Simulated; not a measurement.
# Run report: BeSe, band-structure calculation

The run: band-structure calculation of BeSe (I-4m2, 2 atoms in the cell). Method and program: DFT, PBE, plane waves, PAW, no spin polarisation.

The structure was built on a prototype by a generator. The geometry comes from this level: r2SCAN (a point of a series of strains). It belongs to a series of runs on one base structure; here: biaxial_xy strain +3.3%. Figures and captions count atoms from 1; the log counts them from 0 in places.

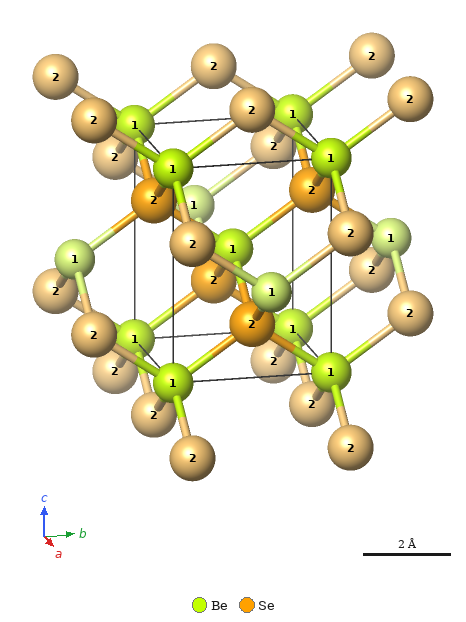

*The input geometry (ball-and-stick view of the cell 2 times as large as that of the calculation, set on its symmetry axes, seen slightly off an axis; neighbours outside the cell are drawn fainter; atoms are numbered from 1 in the order of the input).*

### Results in brief

- outcome: converged
- space group (tolerance 0.01 Å): I-4m2 (119)
- electrons treated: 18
- free energy: −5563.4076 eV
- Fermi energy: 7.413 eV
- gap on the k-point mesh: 2.55 eV
- pressure: −3.73 GPa
- largest force (length of the vector): under 0.001 eV/Å
- hardware: 4 threads of an x86-64 CPU, shared host
- wall time: 2.5 s (CPU time 7.1 s)
- peak memory: 0.37 GiB

### Input
```yaml
crystal:
  lattice:
    - [0.0, 2.6654352308, 2.5810353741]
    - [2.6654352308, 0.0, 2.5810353741]
    - [2.6654352308, 2.6654352308, 0.0]
  atoms:
    - { symbol: Be, position: [0.0, 0.0, 0.0] }
    - { symbol: Se, position: [0.25, 0.25, 0.25] }
kpoints:
  mp_grid: { grid: [8, 8, 8] }
  band_path:
    path:
      - [0.0, 0.0, 0.0]
      - [-0.5, -0.5, 0.0]
      - [-0.375, -0.375, 0.25]
      - [-0.375, 0.0, 0.375]
      - [0.0, 0.0, 0.5]
      - [-0.5, -0.25, 0.25]
    npoints: 1
hamiltonian:
  xc: pbe
scf:
  occupations: { method: fermi_dirac, width: 0.02 }
  n_extra_bands: 4
output:
  forces: true
  stress: true
  eigenvalues: true
  write_density: true
  write_potential: true
  elf: true
  volumetric_format: npy
```

Command:
```bash
dft run input.yaml --threads 4 --pin off --max-ram 3686MiB --backend cpu --events-out ev --progress --plain --runs-dir out
```

### Output
```
scf.n_extra_bands = 4 over 9 filled bands (N_el = 18.0): the run solves 13 bands
Engine: dft, x86_64-unknown-linux-gnu
Pseudopotentials: kind: paw
Pseudopotential: Be, paw, valence charge 2, recommended cutoff 420 eV (normal), Be.paw
Pseudopotential: Se, paw, valence charge 16, recommended cutoff 420 eV (normal), Se.paw
Functional definition: PBE
  parameter kappa = 0.804
  parameter beta = 0.06672455060314922
  exchange = pbe_x(kappa = kappa, mu = beta*pi^2/3)
  correlation = pbe_c(beta = beta)
Crystal: 2 atoms, lattice volume = 36.674 Å³
Basis set: ecut = 420 eV, 725 PW (Γ), exchange–correlation on 50×50×54 points (8 copies of the dense FFT grid, shifted against one another)
Bands: 13, of which v1, the nominal top of the filled ones, is band 9 counted from 1 (8 counted from 0)
Symmetry: 8 space group operations
Space group: I-4m2 (ITA 119), of the structure as read, at distance tolerance 3.3e-5 Å
k-points: 59 of 512 (time reversal used)
Non-local potential: Be, projectors of the file, l = 0: 2, l = 1: 2, l = 2: 1
Non-local potential: Se, projectors of the file, l = 0: 2, l = 1: 2, l = 2: 3, l = 3: 1
PAW form: soft (Blöchl's): semilocal exchange-correlation on the pseudo side does not see the compensation charge
PAW one-centre angular grid: Be, 110 points (default); XC on 64 Gauss nodes
PAW one-centre angular grid: Se, 590 points (default); XC on 64 Gauss nodes
Initial density: superposition of atomic densities (neutral atoms: chi_scale 0, normalization atom), corrected by the library's trained network
Initial wavefunctions: pseudopotential atomic-orbital guess
Functional: x = pbe(κ = 0.804, μ = 0.2195149727645171), c = pbe(β = 0.06672455060314922)
SCF iter   1: F=—  HF=-5563.407518 eV  |F-HF|=—  |Δ(HF+E_count)|=         —  Δρ=3.93e-4  dr2=1.70e-5  ethr=1.77e-3  ⟨swp⟩=6.2  Hψ=4680  notcnv=0
preconditioner: auto → none  [insulator: Δε(μ)=2.550 eV  Ē_g=11.678 eV  σ=0.020 eV  W_gap=1.00  n_scr=12 (ndim 8)  ℏωp=17.3 eV  f_vac=0.015  D(μ)=0.00/eV (n_scr^D=0)  ε∞_Penn≈3.2]
SCF iter   2: F=—  HF=-5563.407551 eV  |F-HF|=—  |Δ(HF+E_count)|=   3.29e-5  Δρ=3.40e-4  dr2=4.73e-5  ethr=9.42e-8  ⟨swp⟩=2.0  Hψ=1772  notcnv=0
SCF iter   3: F=—  HF=-5563.407555 eV  |F-HF|=—  |Δ(HF+E_count)|=   3.79e-6  Δρ=1.38e-4  dr2=3.17e-6  ethr=9.42e-8  ⟨swp⟩=2.0  Hψ=1298  notcnv=0
SCF iter   4: F=—  HF=-5563.407571 eV  |F-HF|=—  |Δ(HF+E_count)|=   1.60e-5  Δρ=9.04e-5  dr2=4.66e-6  ethr=1.76e-8  ⟨swp⟩=2.0  Hψ=1298  notcnv=0
SCF iter   5: F=—  HF=-5563.407569 eV  |F-HF|=—  |Δ(HF+E_count)|=   1.57e-6  Δρ=4.07e-5  dr2=9.58e-7  ethr=1.76e-8  ⟨swp⟩=2.7  Hψ=1155  notcnv=0
SCF iter   6: F=—  HF=-5563.407569 eV  |F-HF|=—  |Δ(HF+E_count)|=   4.10e-7  Δρ=1.43e-5  dr2=1.23e-7  ethr=5.32e-9  ⟨swp⟩=2.9  Hψ=1328  notcnv=0
SCF iter   7: F=-5563.407569 eV  HF=-5563.407569 eV  |F-HF|=1.02e-8  |Δ(HF+E_count)|=   5.41e-8  Δρ=3.94e-6  dr2=9.58e-9  ethr=5.56e-10  ⟨swp⟩=7.2  Hψ=3750  notcnv=0
SCF 1 converged in 7 iterations: F = -5563.407569 eV  dr2 = 9.58e-9
  greatest PAW one-centre occupation: 1.000 electrons in one spin orbital (limit 2), on the Se atom at site 1 (counted from 0), in its partial waves of l = 2
```

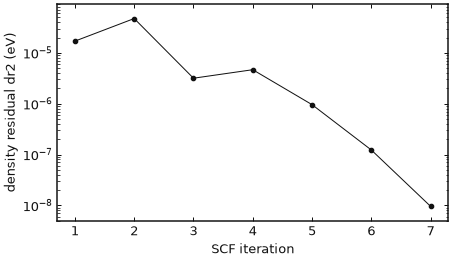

*Convergence of the self-consistent field: density residual dr2 against the SCF iteration.*

The residual comes down, with one marked jump up, by a factor of about 3, at step 2.

```
NSCF: frozen V_eff on 6 k-points
SCF converged after 7 iterations
Free energy (F): -5563.407569 eV
Harris-Foulkes:  -5563.407569 eV  (|F-HF|=1.02e-8)
Internal energy: -5563.407569 eV  (E = F + TS)
E sigma→0 (E₀):  -5563.407569 eV
Fermi energy:    7.412914 eV
--- Per-component energies (eV) ---
  E_band       = -397.200960
  E_kinetic    = 137.200724
  E_local      = -2592.407427  (includes V_loc(G=0)·N_el)
  E_nonlocal   = -591.835813
  E_hartree    = 1274.948406
  E_xc         = -123.286514
  E_vxc        = -118.140038  (∫ρ·V_xc dr)
  E_paw        = -1970.551290  (= ΣΔE_a)
  E_vpaw       = 218.090017  (= ΣTr[D̂ρ^β])
  E_aug_tail   = -0.000591  (compensation charges beyond the density's cutoff)
  E_ewald      = -1697.475063
  E_smearing   = -0.000000  (= −TS)
  E_closure    = -0.000000  (closes the sum)
  Σ components = -5563.407569   (vs F -5563.407569, Δ=0.00e0)
--- Forces (eV/Å), atoms counted from 1 ---
  atom   1  Be     0.00000000     0.00000000    -0.00000000
  atom   2  Se    -0.00000000    -0.00000000     0.00000000
  max |Σ_I F_I| component: 2.39e-16 eV/Å
--- Stress (GPa, compression-positive) ---
       -4.500087       0.000000       0.000000
        0.000000      -4.500087       0.000000
        0.000000       0.000000      -2.197744
  P = ⅓ Tr σ = -3.7326 GPa (-37.326 kbar)
--- Band table (eV; the first three rows and the last of 59) ---
  k-point 0: bands = ["-40.5404", "-40.5364", "-40.5364", "-40.5356", "-40.5305", "-7.3054", "5.9825", "5.9825", "6.1365", "9.8582", "11.0201", "11.0829", "11.0829"]
  k-point 1: bands = ["-40.5403", "-40.5363", "-40.5363", "-40.5356", "-40.5305", "-7.1692", "4.8067", "5.7821", "5.9166", "10.2928", "11.3481", "11.3922", "11.8804"]
  k-point 2: bands = ["-40.5402", "-40.5362", "-40.5361", "-40.5355", "-40.5304", "-6.8022", "2.8821", "5.3816", "5.5724", "10.2613", "11.8561", "11.9185", "13.8884"]
  k-point 58: bands = ["-40.5406", "-40.5351", "-40.5351", "-40.5351", "-40.5308", "-5.6799", "1.4673", "3.4906", "3.4906", "8.6893", "10.0732", "17.1782", "17.1782"]
```

### File bands.tsv
```
# k_distance	band_0	band_1	band_2	band_3	band_4	band_5	band_6	band_7	band_8	band_9	band_10	band_11	band_12
# fermi_ev = 7.412914
# lock_threshold_ev = 1e-6
# [0, 0, 0] at k_distance = 0.000000
# [-0.5, -0.5, 0] at k_distance = 1.217183
# [-0.375, -0.375, 0.25] at k_distance = 1.633896
# [-0.375, 0, 0.375] at k_distance = 2.359650
# [0, 0, 0.5] at k_distance = 3.085405
# [-0.5, -0.25, 0.25] at k_distance = 3.932566
# levels_relative_to = fermi_ev
# free_energy_ev = -5563.407569
# largest_residual_norms_ev = 2.754e-4 2.571e-4 4.743e-4 2.765e-4 2.938e-4 1.500e-4 3.128e-4 4.723e-4 6.900e-4 3.476e-4 9.465e-4 7.293e-4 1.475e-3
0.000000	-47.953292	-47.949281	-47.949281	-47.948549	-47.943374	-14.718349	-1.430378	-1.430378	-1.276406	2.445322	3.607142	3.670026	3.670026
1.217183	-47.953538	-47.948037	-47.948037	-47.947992	-47.943747	-13.092796	-5.945579	-3.922352	-3.922352	1.276387	2.660335	9.765318	9.765318
1.633896	-47.953230	-47.948259	-47.948220	-47.948138	-47.943591	-13.141305	-5.606924	-5.005612	-3.524263	2.270565	5.031881	7.955541	8.187393
2.359650	-47.952494	-47.949153	-47.948455	-47.948210	-47.943238	-13.197985	-5.746369	-4.991262	-3.298475	2.533136	5.444728	7.851132	8.141696
3.085405	-47.952883	-47.949055	-47.948753	-47.948013	-47.943339	-13.555991	-6.616760	-2.475160	-2.219034	2.666938	4.470337	4.723080	8.418956
3.932566	-47.952930	-47.948748	-47.948290	-47.948013	-47.943453	-13.121146	-5.490465	-4.791394	-4.320933	4.561548	5.387728	5.786913	6.186408
```

### File rho_z.tsv
```
# z_ang	rho[e/angstrom^3]
# format = dft-planar-average/11
# lattice	0.000000000	2.665435231	2.581035374
# lattice	2.665435231	0.000000000	2.581035374
# lattice	2.665435231	2.665435231	0.000000000
# sites	2
# site	4	0.000000000	0.000000000	0.000000000
# site	34	1.332717615	1.332717615	1.290517687
0.000000	2.665720e-1
0.139611	3.400652e-1
0.279222	4.578061e-1
0.418833	6.519953e-1
0.558444	9.476794e-1
0.698055	1.309410e0
0.837665	1.602508e0
0.977276	1.661860e0
1.116887	1.443647e0
1.256498	1.073135e0
1.396109	7.200069e-1
1.535720	4.707528e-1
1.675331	3.220123e-1
1.814942	2.381702e-1
1.954553	1.891813e-1
2.094164	1.563155e-1
2.233775	1.311534e-1
2.373386	1.128114e-1
2.512996	1.008766e-1
2.652607	9.449559e-2
2.792218	9.360945e-2
2.931829	9.785842e-2
3.071440	1.076102e-1
3.211051	1.233968e-1
3.350662	1.460090e-1
3.490273	1.768647e-1
3.629884	2.160335e-1
```

### File v_z.tsv
```
# z_ang	v_es[eV]	v_tot[eV]
# format = dft-planar-average/11
# xc	pbe
# density_cutoff_ev	1680
# datasets	Be=:simpson_from_first_knot:soft	Se=:simpson_from_first_knot:soft
# lattice	0.000000000	2.665435231	2.581035374
# lattice	2.665435231	0.000000000	2.581035374
# lattice	2.665435231	2.665435231	0.000000000
# sites	2
# site	4	0.000000000	0.000000000	0.000000000
# site	34	1.332717615	1.332717615	1.290517687
0.000000	4.243049e-1	-9.814010e0
0.139611	-3.217590e-1	-1.100244e1
0.279222	-4.279058e-1	-1.144704e1
0.418833	-2.912362e-2	-1.130558e1
0.558444	6.630416e-1	-1.080318e1
0.698055	1.454733e0	-1.014951e1
0.837665	2.167713e0	-9.481156e0
0.977276	2.701031e0	-8.833355e0
1.116887	3.132276e0	-8.118811e0
1.256498	3.550780e0	-7.274281e0
1.396109	3.992134e0	-6.305479e0
1.535720	4.523366e0	-5.198536e0
1.675331	5.238645e0	-3.915008e0
1.814942	6.211700e0	-2.408696e0
1.954553	7.367108e0	-7.491140e-1
2.094164	8.432088e0	7.734902e-1
2.233775	9.126440e0	1.850533e0
2.373386	9.419971e0	2.425827e0
2.512996	9.431455e0	2.582269e0
2.652607	9.209714e0	2.379331e0
2.792218	8.782303e0	1.857388e0
2.931829	8.100855e0	9.606237e-1
3.071440	7.105416e0	-3.290317e-1
3.211051	5.883306e0	-1.945046e0
3.350662	4.559469e0	-3.832031e0
3.490273	3.158039e0	-5.892759e0
3.629884	1.695077e0	-7.989326e0
```

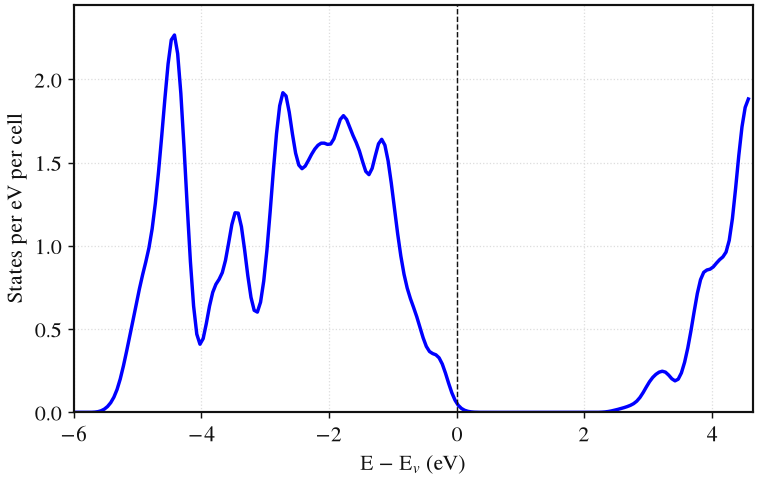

*Density of states (the curve is built from the levels of the k mesh with Gaussians 0.3 eV wide, which also blur the band edges), with energies from the valence-band top.*

There is a gap of 2.55 eV on the k-point mesh. Small ripples come from the finite k-point mesh.

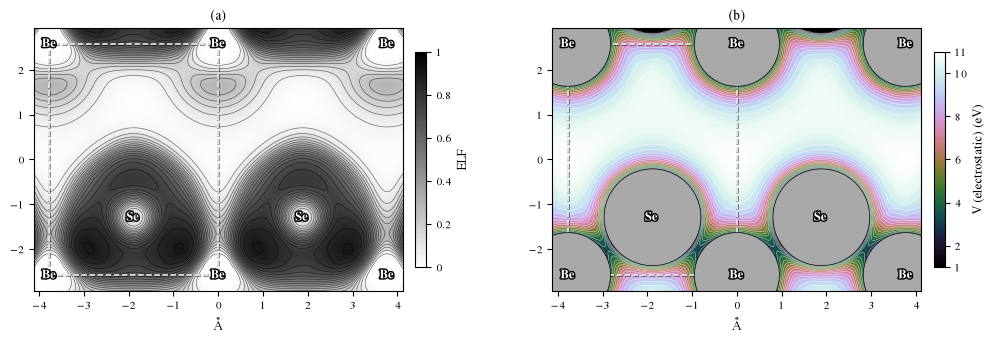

*(a) ELF; (b) electrostatic potential energy of an electron on the (100) plane of the conventional cell. Grey discs, where drawn, cover atomic cores.*

The section cuts through Be and Se sites. Be–Se (2.28 Å): the ELF peaks at about 0.90 between the atoms, which marks a shared but strongly polarised pair. Outside the cores the potential energy rises away from the atoms and is highest about 2.3 Å from the nearest atoms; outside the discs it spans about 10 eV, and its zero is arbitrary. The fields are those of the smooth PAW valence density.

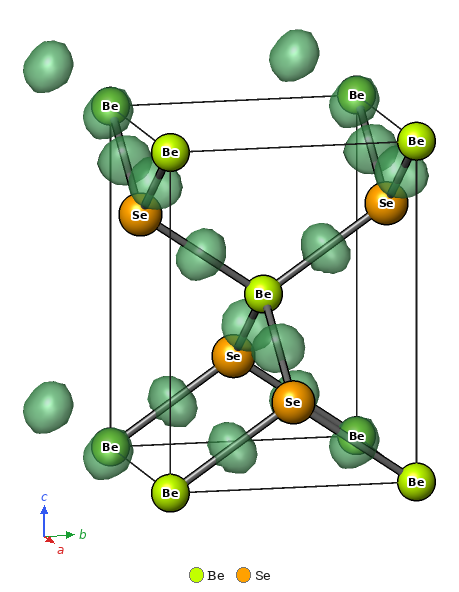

*Isosurface of the electron localisation function at 0.85 (green), seen slightly off an axis. Only the valence region is drawn (cores and ρ < 0.01 e/Å³ removed). Sticks mark near contacts. The outline is the cell set on symmetry axes.*

The ELF exceeds this value in eight regions between bonded Be–Se atoms (shared pairs), counted in one cell of 4 atoms.
